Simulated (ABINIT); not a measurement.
Geometry relaxation of RhPb (part 1 of 3)

System: RhPb (F-43m, 2 atoms in the cell).
Method: Kohn-Sham DFT of a periodic cell, PBE, JTH PAW PBE v2.0, no spin polarisation (ABINIT 10.8.3).

The structure was made by swapping elements on the sites of another compound; it need not be a known phase.

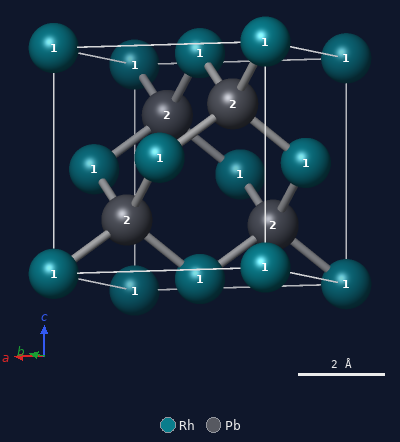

**Figure 1.** The input geometry (ball-and-stick view of the cell 4 times as large as that of the calculation, set on its symmetry axes, seen at an oblique angle; atoms are numbered from 1 in the order of the input). Near neighbours in the crystal (not all of them lie inside the picture): Rh has 4 Pb at 2.30 Å; Pb has 4 Rh at 2.30 Å.

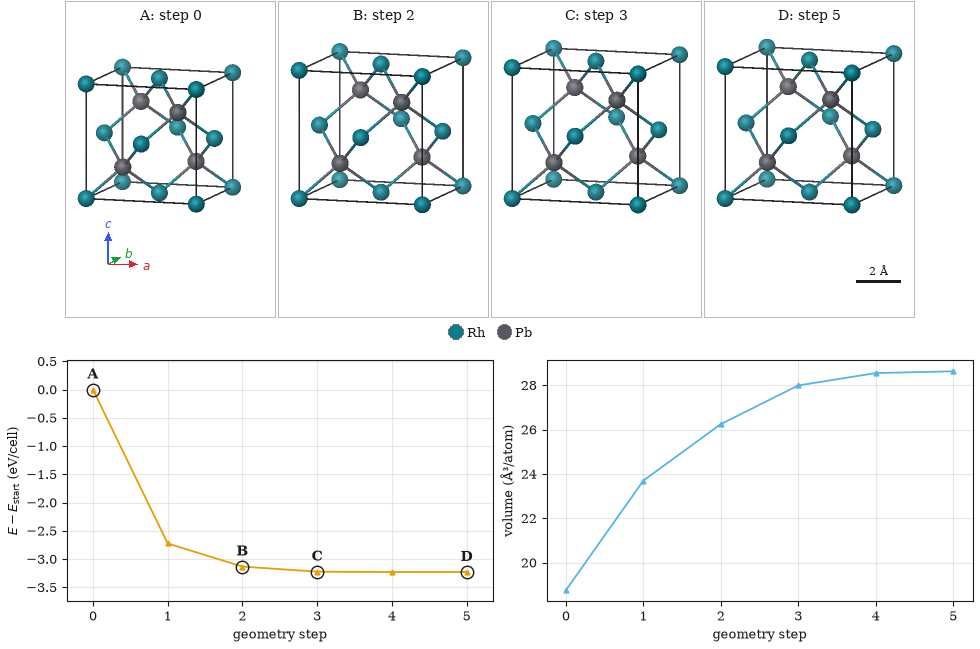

**Figure 2.** Frames of the relaxation (ball-and-stick view of the cell 4 times as large as that of the calculation, set on its symmetry axes, seen slightly off an axis) above the curves, on which the letters mark them (steps are counted from 0).

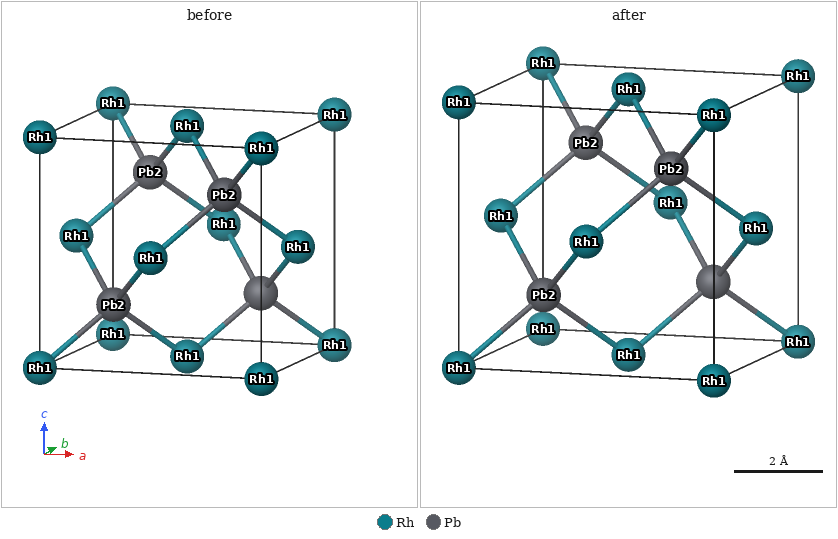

**Figure 3.** Before (left) and after (right) the relaxation, at one scale (ball-and-stick view of the cell 4 times as large as that of the calculation, set on its symmetry axes, seen slightly off an axis). The energy falls by 3.229 eV per cell of the calculation in 5 geometry steps. All forces vanish by symmetry, so only the cell relaxes. No atom moves by more than 0.005 Å relative to the cell. The drawn cell changes as follows: a = b = c 5.314 → 6.118 Å (+15.1 %); the volume changes by +52.6 %. Among the contacts that change: Rh1–Pb2 2.301 → 2.649 Å. The space group stays F-43m (No. 216). (Atoms are counted from 1 in the order of the input.)

The input that produced these results follows, with the program's output.

### Input file
```
# Pseudopotentials
pp_dirpath "./"
pseudos "Rh.GGA_PBE-JTH.xml, Pb.GGA_PBE-JTH.xml"

# Structure
acell 7.1004548839 7.1004548839 7.1004548839
rprim
     0.0000000000     0.7071067812     0.7071067812
     0.7071067812     0.0000000000     0.7071067812
     0.7071067812     0.7071067812     0.0000000000
ntypat 2
znucl 45 82
natom 2
typat 1 2
xred
     0.0000000000     0.0000000000     0.0000000000
     0.7500000000     0.7500000000     0.7500000000
chkprim 0
chksymtnons 0
tolsym 1.0e-6

# Plane-wave basis
ecut 20.0
pawecutdg 40.0

# k points
kptopt 1
ngkpt 9 9 9
nshiftk 1
shiftk 0.0 0.0 0.0

# Exchange and correlation
ixc 11

# Bands and occupations
nband 20
occopt 3
tsmear 0.00183747

# SCF cycle
nstep 100
tolvrs 1.0e-9

# Output
iomode 3
prtwf 0
prtden 0
prteig 0
prtebands 0
enunit 1

# Relaxation
ionmov 2
ntime 60
tolmxf 5.0e-5
optcell 2
dilatmx 1.15
ecutsm 0.5
chkdilatmx 0
```

Launch command:
```bash
abinit run.abi > log 2>&1
```

### Output
```
.Version 10.8.3 of ABINIT
 Symmetries : space group F-4 3 m (#216); Bravais cF (face-center cubic)
================================================================================
 Values of the parameters that define the memory need of the present run
     intxc =       0    ionmov =       2      iscf =      17    lmnmax =      18
     lnmax =       6     mgfft =      36  mpssoang =       3    mqgrid =    3001
     natom =       2  nloc_mem =       2    nspden =       1   nspinor =       1
    nsppol =       1      nsym =      24    n1xccc =       1    ntypat =       2
    occopt =       3   xclevel =       2
       mpw =        1657          nfft =       46656          nkpt =          35
 PAW method is used; the additional fine FFT grid is defined by:
   mgfftf=        48    nfftf =    110592
================================================================================
================================================================================

--------------------------------------------------------------------------------
------------- Echo of variables that govern the present computation ------------
--------------------------------------------------------------------------------
 -outvars: echo values of preprocessed input variables --------
            acell      7.1004548839E+00  7.1004548839E+00  7.1004548839E+00 Bohr
              amu      1.02905500E+02  2.07200000E+02
       chkdilatmx           0
          chkprim           0
      chksymtnons           0
          dilatmx      1.15000000E+00
             ecut      2.00000000E+01 Hartree
           ecutsm      5.00000000E-01 Hartree
           enunit           1
           ionmov           2
              ixc          11
         kptrlatt        9    0    0      0    9    0      0    0    9
          kptrlen      6.39040940E+01
            natom           2
            nband          20
            ngfft          36      36      36
          ngfftdg          48      48      48
             nkpt          35
            nstep         100
             nsym          24
            ntime          60
           ntypat           2
           occopt           3
          optcell           2
        pawecutdg      4.00000000E+01 Hartree
         pawxcdev           0
           prtden           0
        prtebands           0
           prteig           0
            prtwf           0
            rprim      0.0000000000E+00  7.0710678120E-01  7.0710678120E-01
                       7.0710678120E-01  0.0000000000E+00  7.0710678120E-01
                       7.0710678120E-01  7.0710678120E-01  0.0000000000E+00
          spgroup         216
           tolsym      1.00000000E-06
           tolvrs      1.00000000E-09
           tsmear      1.83747000E-03 Hartree
            typat      1  2
           useylm           1
           xangst      0.0000000000E+00  0.0000000000E+00  0.0000000000E+00
                       3.9853233724E+00  3.9853233724E+00  3.9853233724E+00
            xcart      0.0000000000E+00  0.0000000000E+00  0.0000000000E+00
                       7.5311696970E+00  7.5311696970E+00  7.5311696970E+00
             xred      0.0000000000E+00  0.0000000000E+00  0.0000000000E+00
                       7.5000000000E-01  7.5000000000E-01  7.5000000000E-01
            znucl       45.00000   82.00000

================================================================================

 chkinp: Checking input parameters for consistency.

================================================================================
== DATASET  1 ==================================================================

--- !DatasetInfo
iteration_state: {dtset: 1, }
dimensions: {natom: 2, nkpt: 35, mband: 20, nsppol: 1, nspinor: 1, nspden: 1, mpw: 1657, }
cutoff_energies: {ecut:  20.0, pawecutdg:  40.0, }
electrons: {nelect:   3.10000000E+01, charge:   0.00000000E+00, occopt:   3.00000000E+00, tsmear:   1.83747000E-03, }
meta: {optdriver: 0, ionmov: 2, optcell: 2, iscf: 17, paral_kgb: 0, }
...

 Exchange-correlation functional for the present dataset will be:
  GGA: Perdew-Burke-Ernzerhof functional - ixc=11
  J.P.Perdew, K.Burke, M.Ernzerhof, PRL 77, 3865 (1996)

 Real(R)+Recip(G) space primitive vectors, cartesian coordinates (Bohr,Bohr^-1):
 R(1)=  0.0000000  5.0207798  5.0207798  G(1)= -0.0995861  0.0995861  0.0995861
 R(2)=  5.0207798  0.0000000  5.0207798  G(2)=  0.0995861 -0.0995861  0.0995861
 R(3)=  5.0207798  5.0207798  0.0000000  G(3)=  0.0995861  0.0995861 -0.0995861
 Unit cell volume ucvol=  2.5312994E+02 bohr^3
 Angles (23,13,12)=  6.00000000E+01  6.00000000E+01  6.00000000E+01 degrees

 Coarse grid specifications (used for wave-functions):

 getcut: wavevector=  0.0000  0.0000  0.0000  ngfft=  36  36  36
         ecut(hartree)=     26.450   => boxcut(ratio)=   2.18997

 Fine grid specifications (used for densities):

 getcut: wavevector=  0.0000  0.0000  0.0000  ngfft=  48  48  48
         ecut(hartree)=     52.900   => boxcut(ratio)=   2.06472

--- Pseudopotential description ------------------------------------------------
- pspini: atom type   1  psp file is ./Rh.GGA_PBE-JTH.xml
 Pseudopotential format is: paw10
 basis_size (lnmax)=  6 (lmn_size= 18), orbitals=   0   0   1   1   2   2
 Spheres core radius: rc_sph= 2.21251062
 Shapefunction is SIN type: shapef(r)=[sin(pi*r/rshp)/(pi*r/rshp)]**2
 Radius for shape functions =  2.00372819
 Compensation charge density is not taken into account in XC energy/potential

- pspini: atom type   2  psp file is ./Pb.GGA_PBE-JTH.xml
 Pseudopotential format is: paw10
 basis_size (lnmax)=  6 (lmn_size= 18), orbitals=   0   0   1   1   2   2
 Spheres core radius: rc_sph= 2.40264019
 Shapefunction is BESSEL type: shapef(r,l)=aa(1,l)*jl(q(1,l)*r)+aa(2,l)*jl(q(2,l)*r)
 Radius for shape functions =  2.00872932
 Compensation charge density is not taken into account in XC energy/potential

   1.41247607E+03                                ecore*ucvol(ha*bohr**3)
--------------------------------------------------------------------------------

================================================================================

=== [ionmov= 2] Broyden-Fletcher-Goldfarb-Shanno method (forces)
================================================================================

--- Iteration: ( 1/60) Internal Cycle: (1/1)
--------------------------------------------------------------------------------

---SELF-CONSISTENT-FIELD CONVERGENCE--------------------------------------------

--- !BeginCycle
iteration_state: {dtset: 1, itime: 1, icycle: 1, }
solver: {iscf: 17, nstep: 100, nline: 4, wfoptalg: 10, }
tolerances: {tolvrs: 1.00E-09, }
...

     iter   Etot(hartree)      deltaE(h)  residm     nres2
 ETOT  1  -168.37601827063    -1.684E+02 1.672E+01 3.079E+01
 ETOT  2  -172.60656244751    -4.231E+00 4.654E-01 6.261E+01
 ETOT  3  -172.47870279262     1.279E-01 2.201E-01 1.275E+01
 ETOT  4  -172.47752159903     1.181E-03 4.472E-02 4.259E+00
 ETOT  5  -172.47815938701    -6.378E-04 8.389E-03 4.814E+00
 ETOT  6  -172.46650290296     1.166E-02 1.063E-02 7.293E-01
 ETOT  7  -172.46605753779     4.454E-04 3.668E-03 2.294E-02
 ETOT  8  -172.46621858227    -1.610E-04 1.104E-03 1.846E-02
 ETOT  9  -172.46627537945    -5.680E-05 1.353E-03 3.772E-02
 ETOT 10  -172.46623489144     4.049E-05 3.332E-04 1.183E-03
 ETOT 11  -172.46623748472    -2.593E-06 4.622E-04 2.535E-04
 ETOT 12  -172.46623829446    -8.097E-07 1.413E-04 1.283E-04
 ETOT 13  -172.46623813623     1.582E-07 1.580E-04 2.275E-05
 ETOT 14  -172.46623815360    -1.737E-08 1.125E-04 1.223E-06
 ETOT 15  -172.46623815769    -4.095E-09 1.535E-04 9.922E-07
 ETOT 16  -172.46623815711     5.856E-10 1.058E-04 1.194E-07
 ETOT 17  -172.46623815730    -1.909E-10 1.439E-04 1.415E-08
 ETOT 18  -172.46623815730    -7.958E-12 9.749E-05 5.823E-09
 ETOT 19  -172.46623815730     1.705E-12 1.314E-04 9.310E-10

 At SCF step   19       nres2   =  9.31E-10 < tolvrs=  1.00E-09 =>converged.

 Cartesian components of stress tensor (hartree/bohr^3)
  sigma(1 1)= -2.70299693E-03  sigma(3 2)=  0.00000000E+00
  sigma(2 2)= -2.70299693E-03  sigma(3 1)=  0.00000000E+00
  sigma(3 3)= -2.70299693E-03  sigma(2 1)=  0.00000000E+00

--- !ResultsGS
iteration_state: {dtset: 1, itime: 1, icycle: 1, }
comment   : Summary of ground state results
lattice_vectors:
- [  0.0000000,   5.0207798,   5.0207798, ]
- [  5.0207798,   0.0000000,   5.0207798, ]
- [  5.0207798,   5.0207798,   0.0000000, ]
lattice_lengths: [   7.10045,    7.10045,    7.10045, ]
lattice_angles: [ 60.000,  60.000,  60.000, ] # degrees, (23, 13, 12)
lattice_volume:   2.5312994E+02
convergence: {deltae:  1.705E-12, res2:  9.310E-10, residm:  1.314E-04, diffor: null, }
etotal    :  -1.72466238E+02
entropy   :   0.00000000E+00
fermie    :   4.43189309E-01
cartesian_stress_tensor: # hartree/bohr^3
- [ -2.70299693E-03,   0.00000000E+00,   0.00000000E+00, ]
- [  0.00000000E+00,  -2.70299693E-03,   0.00000000E+00, ]
- [  0.00000000E+00,   0.00000000E+00,  -2.70299693E-03, ]
pressure_GPa:   7.9525E+01
xred      :
- [  0.0000E+00,   0.0000E+00,   0.0000E+00, Rh]
- [  7.5000E-01,   7.5000E-01,   7.5000E-01, Pb]
cartesian_forces: # hartree/bohr
- [ -1.04746133E-31,  -5.23730667E-32,   2.09492267E-31, ]
- [  1.04746133E-31,   5.23730667E-32,  -2.09492267E-31, ]
force_length_stats: {min:   2.40003542E-31, max:   2.40003542E-31, mean:   2.40003542E-31, }
...

 Integrated electronic density in atomic spheres:
 ------------------------------------------------
 Atom  Sphere_radius  Integrated_density
    1        2.21251         15.46156433
    2        2.40264         11.94656405

---OUTPUT-----------------------------------------------------------------------
```
